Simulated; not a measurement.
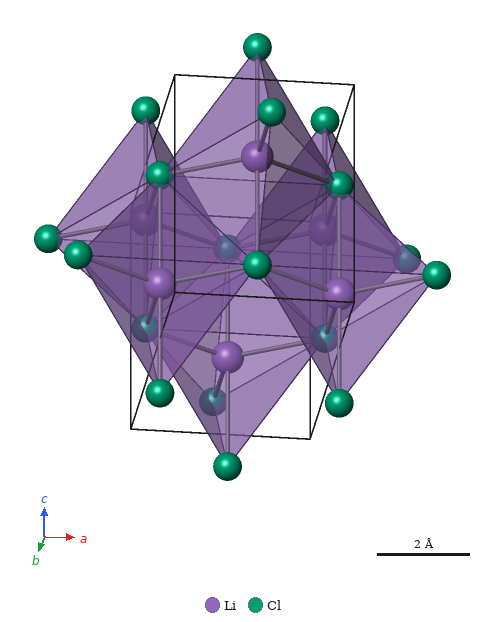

*The structure (polyhedral view of the cell 2 times as large as that of the calculation, set on its symmetry axes, seen at an oblique angle; polyhedra are completed across the faces of the cell).*

LiCl: band-structure calculation (part 1 of 2)

System: LiCl (Cmcm, 4 atoms in the cell).
Method: DFT, HSE06, plane waves, PAW, no spin polarisation (unnamed code).

The structure was built on a prototype by a generator. The geometry comes from this level: r2SCAN (a point of a series of strains). It belongs to a series of runs on one base structure; here: uniaxial_x strain -5.1%.

The program's output:
```
Warning: output.stress: scf.convergence.dr2_threshold = 1e-7 eV (the SCF's general default) is looser than the 4e-10 eV advised for a printed stress (1e-10 eV for each atom of the cell: 4). What an SCF threshold leaves in a stress goes as its square root, and in the free energy as the threshold itself, and one threshold admits the most on a small cell: of the crystals measured, under no hybrid functional and no lock of the moments, on runs that ended without the residual-converged pass, on stresses that held no estimate of that error, the worst erred by over 100 MPa in a component at 1e-7 eV an atom and by under 5 at 1e-10. Set scf.convergence.dr2_threshold to 4e-10 eV or tighter. The threshold is an SCF's pass mark: one that does not reach it within its budget of iterations ends unconverged, or closes short of it on a stop that the run arms, and scf.convergence.dr2_threshold's page says what that costs each kind of run
Warning: output.stress: scf.exx.energy_threshold = 1e-6 eV is looser than the 4e-8 eV advised for a stress under a hybrid functional (1e-8 eV for each atom of the cell: 4). Every SCF of the exchange loop can meet its threshold on dr2 while the loop round them stops early: no threshold on dr2 bounds what that leaves in the stress. Set scf.exx.energy_threshold to 4e-8 eV or tighter. The threshold is the loop's pass mark: a loop that does not reach it within its budget of cycles ends unconverged, and scf.exx.energy_threshold's page has the law
scf.n_extra_bands = 5 over 10 filled bands (N_el = 20.0): the run solves 15 bands
Engine: dft, x86_64-unknown-linux-gnu
Pseudopotentials: kind: paw
Pseudopotential: Li, paw, valence charge 3, recommended cutoff 420 eV (normal), Li.paw
Pseudopotential: Cl, paw, valence charge 7, recommended cutoff 420 eV (normal), Cl.paw
Functional definition: HSE06
  parameter a = 0.25
  parameter omega = 0.11/bohr
  exchange = pbe_x - a*pbe_x_sr(omega) + a*exact_x_sr(omega)
  correlation = pbe_c
davidson cushion auto → on  (no smearing: the cushion is to keep the highest requested band from converging to the state above it; pin scf.eigensolver.cushion to override)
Crystal: 4 atoms, lattice volume = 74.496 Å³
Basis set: ecut = 420 eV, 1443 PW (Γ), exchange–correlation on 54×60×72 points (8 copies of the dense FFT grid, shifted against one another)
Bands: 15, of which v1, the nominal top of the filled ones, is band 10 counted from 1 (9 counted from 0)
Symmetry: 8 space group operations
Space group: Cmcm (ITA 63), of the structure as read, at distance tolerance 4.2e-5 Å
k-points: 39 of 144
Non-local potential: Li, projectors of the file, l = 0: 3, l = 1: 2, l = 2: 1
Non-local potential: Cl, projectors of the file, l = 0: 2, l = 1: 2, l = 2: 2
PAW form: soft (Blöchl's): semilocal exchange-correlation on the pseudo side does not see the compensation charge
PAW frozen core: Cl, regenerated for the run's functional, and the local potential with it (the file was generated under x = pbe(κ = 0.804, μ = 0.2195149727645171), c = pbe(β = 0.06672455060314922))
PAW one-centre angular grid: Li, 110 points (default); XC on 96 Gauss nodes
PAW one-centre angular grid: Cl, 110 points (default); XC on 64 Gauss nodes
Initial density: superposition of atomic densities (neutral atoms: chi_scale 0, normalization atom), corrected by the library's trained network
Initial wavefunctions: pseudopotential atomic-orbital guess
Functional: x = pbe(κ = 0.804, μ = 0.2195149727645171), c = pbe(β = 0.06672455060314922), warm-up for x = pbe(κ = 0.804, μ = 0.2195149727645171) + 0.25 (exact − pbe) at short range (hse, ω = 0.20786987370883472 Å⁻¹), c = pbe(β = 0.06672455060314922); HSE06 as pw.x's `hse` composes it (authors' and Libxc's form: `xc: wpbeh`)
SCF iter   1: F=—  HF=-2575.637544 eV  |F-HF|=—  |Δ(HF+E_count)|=         —  Δρ=6.03e-4  dr2=2.22e-4  ethr=1.77e-3  ⟨swp⟩=2.1  Hψ=4497  notcnv=0
preconditioner: auto → none  [insulator: Δε(μ)=5.786 eV  Ē_g=13.259 eV  n_scr=20 (ndim 8)  ℏωp=17.2 eV  f_vac=0.050]
iter 2 solved again at ethr=1.07e-7 eV; its pass at ethr=1.11e-6 eV (dr2=2.13e-5 eV) is discarded
SCF iter   2: F=-2575.637390 eV  HF=-2575.637392 eV  |F-HF|=1.84e-6  |Δ(HF+E_count)|=   1.52e-4  Δρ=2.02e-4  dr2=2.14e-5  ethr=1.07e-7  ⟨swp⟩=2.2  Hψ=3363  notcnv=0  defer=4
SCF 1 stopped early in 2 iterations: F = -2575.637390 eV  dr2 = 2.14e-5
  greatest PAW one-centre occupation: 1.000 electrons in one spin orbital (limit 2), on the Li atom at site 1 (counted from 0), in its partial waves of l = 0
Initial density: handed on by an earlier stage of this run
Initial wavefunctions: those handed on with the density
Functional: x = pbe(κ = 0.804, μ = 0.2195149727645171) + 0.25 (exact − pbe) at short range (hse, ω = 0.20786987370883472 Å⁻¹), c = pbe(β = 0.06672455060314922); HSE06 as pw.x's `hse` composes it (authors' and Libxc's form: `xc: wpbeh`)
Exchange kernel: α = 0.2500, screened, ω = 0.2079 Å⁻¹, Wigner–Seitz truncation, v(0) = 1046.4847 eV·Å³, q-mesh 6×6×4, nearest image of the exchange supercell L = 20.93 Å, pair-density grid 18×18×24, without the augmentation charges, whose exchange is taken in its separable form by FFT convolution over the k-point mesh (sized by the pseudopotential files, 24×25×36 at the most), smooth part of the exact exchange by density-matrix convolution
Frozen-core exchange: fock
SCF iter   1: F=—  HF=-2577.353481 eV  |F-HF|=—  |Δ(HF+E_count)|=         —  Δρ=2.91e-3  dr2=3.57e-3  ethr=1.07e-6  ⟨swp⟩=7.7  Hψ=3183  notcnv=0
preconditioner: auto → none  [insulator: Δε(μ)=7.070 eV  Ē_g=15.095 eV  n_scr=20 (ndim 8)  ℏωp=17.2 eV  f_vac=0.051]
SCF iter   2: F=—  HF=-2577.352550 eV  |F-HF|=—  |Δ(HF+E_count)|=   9.31e-4  Δρ=1.35e-3  dr2=1.03e-3  ethr=1.07e-6  ⟨swp⟩=3.0  Hψ=1904  notcnv=0
SCF iter   3: F=—  HF=-2577.352349 eV  |F-HF|=—  |Δ(HF+E_count)|=   2.01e-4  Δρ=2.72e-5  dr2=1.71e-4  ethr=1.07e-6  ⟨swp⟩=3.0  Hψ=1823  notcnv=0
SCF iter   4: F=—  HF=-2577.354566 eV  |F-HF|=—  |Δ(HF+E_count)|=   2.22e-3  Δρ=1.97e-4  dr2=2.50e-5  ethr=2.57e-9  ⟨swp⟩=6.6  Hψ=3013  notcnv=0  defer=4
SCF iter   5: F=—  HF=-2577.354561 eV  |F-HF|=—  |Δ(HF+E_count)|=   4.57e-6  Δρ=3.60e-5  dr2=2.33e-6  ethr=2.57e-9  ⟨swp⟩=4.1  Hψ=2250  notcnv=0
SCF iter   6: F=-2577.354583 eV  HF=-2577.354581 eV  |F-HF|=1.73e-6  |Δ(HF+E_count)|=   1.98e-5  Δρ=2.19e-5  dr2=4.77e-7  ethr=2.57e-9  ⟨swp⟩=4.5  Hψ=2208  notcnv=0
SCF 2 stopped early in 6 iterations: F = -2577.354583 eV  dr2 = 4.77e-7
  Residual-converged pass: ⟨swp⟩=3.0  Hψ=1231  notcnv=0  max |occ|·‖R‖ = 6.7e-6 eV (tolerance 6.7e-6 eV)  dr2=4.78e-7  dr2_onsite=4.08e-8  max |Δocc| = 0.0e0
  greatest PAW one-centre occupation: 0.999 electrons in one spin orbital (limit 2), on the Li atom at site 1 (counted from 0), in its partial waves of l = 0
hybrid outer 1: dexx = +2.526e-3 eV, tail = 5.80e-6 eV
Exchange kernel: α = 0.2500, screened, ω = 0.2079 Å⁻¹, Wigner–Seitz truncation, v(0) = 1046.4847 eV·Å³, q-mesh 6×6×4, nearest image of the exchange supercell L = 20.93 Å, pair-density grid 18×18×24, without the augmentation charges, whose exchange is taken in its separable form by FFT convolution over the k-point mesh (sized by the pseudopotential files, 24×25×36 at the most), smooth part of the exact exchange by density-matrix convolution
Frozen-core exchange: fock
SCF iter   1: F=—  HF=-2577.354598 eV  |F-HF|=—  |Δ(HF+E_count)|=         —  Δρ=1.82e-5  dr2=2.14e-7  ethr=1.45e-7  ⟨swp⟩=2.3  Hψ=1336  notcnv=0
preconditioner: auto → none  [insulator: Δε(μ)=7.093 eV  Ē_g=15.101 eV  n_scr=20 (ndim 8)  ℏωp=17.2 eV  f_vac=0.056]
SCF iter   2: F=—  HF=-2577.354598 eV  |F-HF|=—  |Δ(HF+E_count)|=   5.39e-8  Δρ=8.95e-6  dr2=1.55e-8  ethr=8.41e-10  ⟨swp⟩=4.0  Hψ=2036  notcnv=0
SCF iter   3: F=-2577.354598 eV  HF=-2577.354598 eV  |F-HF|=4.47e-10  |Δ(HF+E_count)|=   2.45e-8  Δρ=1.72e-6  dr2=8.95e-10  ethr=6.57e-11  ⟨swp⟩=4.5  Hψ=1952  notcnv=0  defer=2
SCF 3 converged in 3 iterations: F = -2577.354598 eV  dr2 = 8.95e-10
  Residual-converged pass: ⟨swp⟩=3.0  Hψ=1230  notcnv=0  max |occ|·‖R‖ = 6.2e-7 eV (tolerance 6.3e-7 eV)  dr2=9.00e-10  dr2_onsite=8.82e-11  max |Δocc| = 0.0e0
```

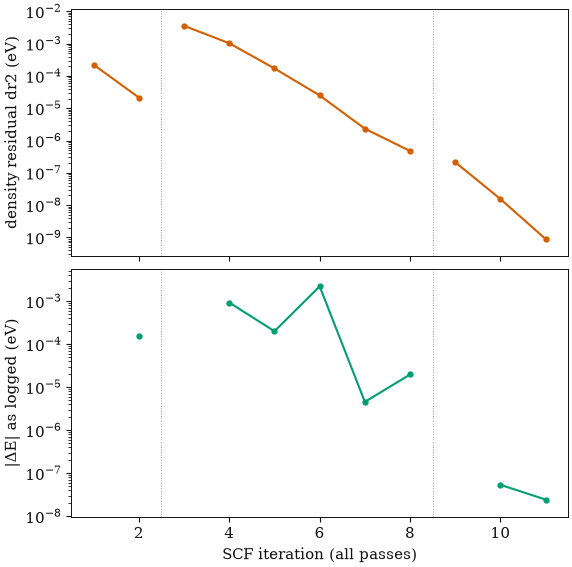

*Convergence of the self-consistent field: density residual dr2 and size of the energy change against the SCF iteration. The run starts with a semilocal functional; after that each stretch between dotted lines is one SCF of the hybrid functional between two exact rebuilds of the exchange operator by the outer loop. Early passes are stopped at a loose threshold.*

The passes take 2, 6 and 3 iterations.

```
hybrid outer 2: dexx = +3.432e-8 eV, tail = 3.33e-9 eV, Δε = 1.30e-3 eV (about 3.72e-5 eV left of the loop's levels), ΔF = 2.02e-4 eV/Å (tail 2.07e-4)
NSCF: frozen V_eff on 6 k-points
hybrid SCF converged: 2 outer / 9 inner (+2 warm-up), last move |dexx| = 3.43e-8 eV, tail = 3.33e-9 eV
Stability not checked: this state was not tested for a lower state beside it, because the functional holds exact exchange (a hybrid, or Hartree-Fock), whose exchange loop this test does not read (fock_operator; see scf.lower_state_search)
Free energy (F): -2577.354598 eV
Frozen-core exchange: fock
Harris-Foulkes:  -2577.354598 eV  (|F-HF|=4.47e-10)
Internal energy: -2577.354598 eV  (E = F + TS)
E sigma→0 (E₀):  -2577.354598 eV
Fermi energy:    0.115178 eV
--- Per-component energies (eV) ---
  E_band       = -259.609556
  E_kinetic    = 368.914129
  E_local      = -753.562148  (includes V_loc(G=0)·N_el)
  E_nonlocal   = -9.558730
  E_hartree    = 232.610460
  E_xc         = -191.313516
  E_vxc        = -219.209511  (∫ρ·V_xc dr)
  E_exx        = -53.837667  (= α·E_x^exact, valence–valence)
  E_paw        = -1355.195856  (= ΣΔE_a)
  E_vpaw       = -3.739474  (= ΣTr[D̂ρ^β])
  E_aug_tail   = 0.000211  (compensation charges beyond the density's cutoff)
  E_ewald      = -815.189180
  E_core_change = -0.222300  (= ΣΔE_core)
  E_smearing   = -0.000000  (= −TS)
  E_closure    = -0.000001  (closes the sum)
  Σ components = -2577.354598   (vs F -2577.354598, Δ=-4.55e-13)
--- Forces (eV/Å), atoms counted from 1 ---
  atom   1  Li     0.00000000    -0.00397837     0.00000000
  atom   2  Li     0.00000000     0.00397837     0.00000000
  atom   3  Cl     0.00000000     0.00371451     0.00000000
  atom   4  Cl     0.00000000    -0.00371451     0.00000000
  max |Σ_I F_I| component: 0.00e0 eV/Å
--- Stress (GPa, compression-positive) ---
        2.250694       0.000000       0.000000
        0.000000       1.846987       0.000000
        0.000000       0.000000       1.196528
  P = ⅓ Tr σ = 1.7647 GPa (17.647 kbar)
--- Band table (eV; the first three rows and the last of 39) ---
  k-point 0: bands = ["-46.0934", "-46.0881", "-14.6913", "-13.8309", "-3.1512", "-1.6096", "-1.3296", "-0.6815", "-0.5777", "0.1152", "7.2080", "9.5139", "10.1714", "10.6053", "11.7491"]
  k-point 1: bands = ["-46.0927", "-46.0889", "-14.5831", "-13.9783", "-2.7000", "-1.4817", "-1.2218", "-0.8251", "-0.6893", "-0.4166", "7.8476", "9.5810", "10.0709", "10.4146", "11.1112"]
  k-point 2: bands = ["-46.0908", "-46.0908", "-14.2998", "-14.2998", "-1.5940", "-1.5940", "-1.1604", "-1.1604", "-0.9576", "-0.9576", "9.2032", "9.2032", "10.2699", "10.2699", "10.5447"]
  k-point 38: bands = ["-46.0900", "-46.0900", "-14.1632", "-14.1632", "-2.6694", "-2.6694", "-1.8071", "-1.8071", "-0.3942", "-0.3942", "8.9162", "8.9162", "10.7553", "10.7553", "12.5142"]
```

The HSE06 single point behind this (4 atoms in its input) needed 32 s on 4 threads (processor not recorded). Command: `dft run input.yaml --threads 4 --pin off --max-ram 3686MiB --backend cpu --events-out ev --progress --plain --runs-dir out`. The unnamed code was a development build.
